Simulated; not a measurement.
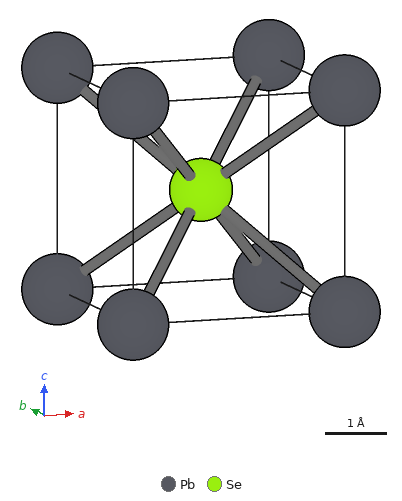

Phonons of a crystal of PbSe (a generated structure) at a fixed volume, space group Pm-3m (No. 221), at the zone centre. Style: ball-and-stick. Shown: the cell of the calculation, slightly off an axis.

Theory: DFT PBEsol, scalar-relativistic, plane waves, PAW. Set-up: plane-wave cutoff 420 eV; k-point mesh 12 × 12 × 12; occupations fermi dirac; smearing width 0.15 eV; no spin polarisation.

The frequencies depend somewhat on the k-mesh and the smearing.

Q: List the optical modes.

A: The calculation's cell holds 2 atoms, so there are 3 optical modes, in 1 level. The optical modes span T₁u. One level is unstable (imaginary frequency).

```
level  symmetry  frequency (cm⁻¹)         activity
    1       T₁u               46i  infrared-active
```

In this calculation the crystal has no gap, so free carriers would screen its infrared response.

The modes drawn as arrows (one member of each degenerate set):

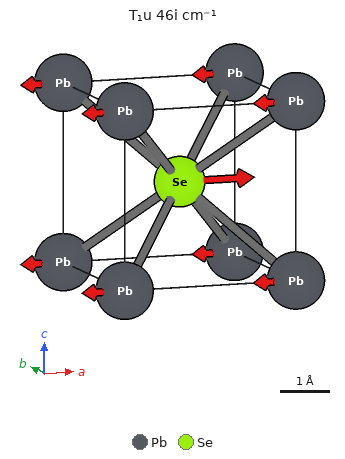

Cost: the PBEsol phonon run behind this took 1.8 min of wall time on one thread (processor not recorded). The command was `dft run input.yaml --threads 1 --pin off --max-ram 1228MiB --backend cpu --events-out ev --progress --plain --runs-dir out`. The program was a development build.
